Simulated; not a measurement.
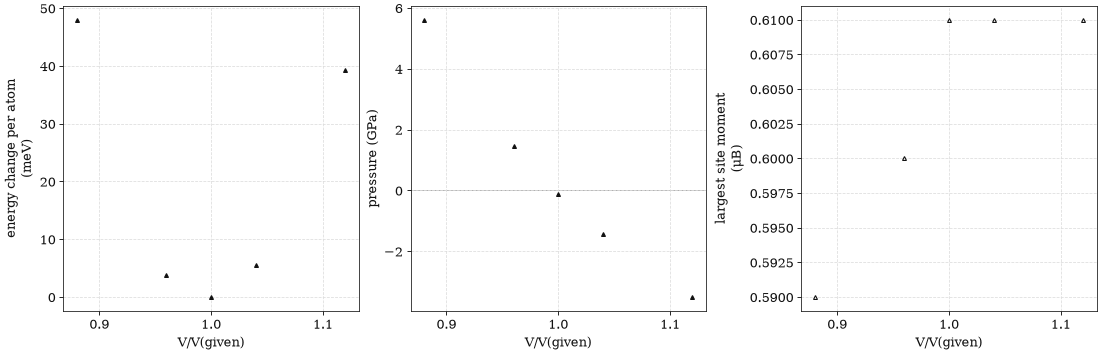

Plotted: energy change per atom, pressure and largest site moment against V/V(given) for Sc, space group Pm-3m (No. 221).

Cell as given: a = 2.975 Å, b = 2.975 Å, c = 2.975 Å, α = 90.00°, β = 90.00°, γ = 90.00°; 1 atom.

Computed with an electronic-structure code: plane-wave DFT, scalar-relativistic PAW made under PBE with cores redone for the functional, no dispersion; the given relaxed cell is scaled uniformly, energy at zero smearing counts from the unscaled cell, pressure at the given Fermi-Dirac smearing is positive in compression. Level: PBE, spin-polarised. The state reached is ferromagnetic.

| setting | value |
| --- | --- |
| wave cutoff | 420 eV |
| smearing width | 0.05 eV |
| k mesh | 12×12×12 |

V(given) is 26.33 Å³/atom.

The points at V/V(given) 0.92 and 1.08 are left out of the plot. What values does the calculation give there?

| V/V(given) | energy change per atom (meV) | pressure (GPa) | largest site moment (μB) |
| --- | --- | --- | --- |
| 0.92 | 19.05 | 3.35 | 0.60 |
| 1.08 | 19.13 | −2.55 | 0.61 |

Caveats: search for a lower magnetic state is off.

Cost: 7 timed runs behind this (PBE equation of state) took 1.8 to 2.4 s of wall time each (median 2.2 s), on 2 threads of Arm Neoverse V2. Launch command: `dft run input.yaml --threads 2 --pin off --max-ram 6144MiB --backend cpu --events-out ev --progress --plain --runs-dir out`. The hosts were shared with other jobs. The program was a development build.
